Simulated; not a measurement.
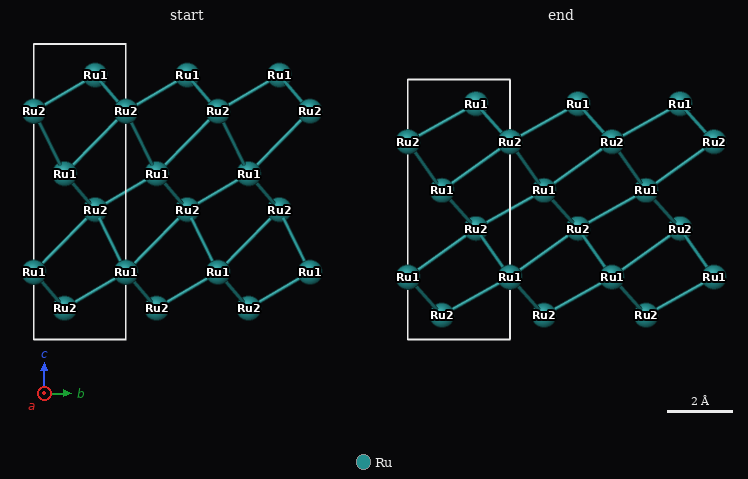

The structure of a crystal of Ru (built on the grey arsenic (A7)_166 type) (coarse preliminary run) before (left) and after (right) a relaxation, at one scale.

Style: ball-and-stick. Shown: the conventional cell (3 times the calculation's cell), repeated 1 × 3 × 1 with one cell outlined, along the a axis. Lengths and directions refer to the drawn axes.

Case: grey arsenic (A7) type (R-3m, No. 166).

Computed with an electronic-structure code, DFT PBEsol, scalar-relativistic, plane waves, PAW.

Input file:
```yaml
crystal:
  lattice:
    - [1.6398700866, 0.9467794359, 3.0409424665]
    - [-1.6398700866, 0.9467794359, 3.0409424665]
    - [0.0, -1.8935588719, 3.0409424665]
  atoms:
    - { symbol: Ru, position: [0.22754, 0.22754, 0.22754] }
    - { symbol: Ru, position: [0.77246, 0.77246, 0.77246] }
basis:
  ecutwfc: 420
kpoints:
  mp_grid: { grid: [6, 6, 6] }
hamiltonian:
  xc: pbesol
scf:
  occupations: { method: gaussian, width: 0.1 }
  lower_state_search: "off"
output:
  forces: true
  stress: true
  eigenvalues: true
relax:
  adjacent_minimum: "off"
  f_tol: 0.04
  max_steps: 70
  cell: { stress_tol: 0.4 }
```

Q: Summarise the run.

A: Over 9 accepted moves (15 points after the start) the energy falls by 427 meV per atom. The largest force component goes from 3.6 to 0.00066 eV/Å. The pressure goes from 48.31 to 0.11 GPa. The line search rejected the trial steps at points 5, 7, 9, 11 of the run, counted from 0. The SCF was repeated twice at an unchanged geometry on a basis and grid sized afresh for the cell, which shifted the energy by 5.2 meV per atom at most. The largest moves relative to the cell, 0.098 Å, are those of Ru1 and Ru2. Ru1 goes along +c. The volume changes by +8.2 %, with a = b 3.280 → 3.637 Å (+10.9 %), c 9.123 → 8.026 Å (−12.0 %). Among the contacts that change: Ru1–Ru2 2.195 → 2.406 Å, Ru1–Ru2 (another image) 2.704 → 2.581 Å. Among the angles between lasting bonds that change: Ru2–Ru1–Ru2 74.7° → 89.6°, Ru2–Ru1–Ru2 164.8° → 173.6°, Ru2–Ru1–Ru2 93.4° → 85.9°. The space group stays R-3m (No. 166). The run took of the order of 19 core-seconds on a shared host.
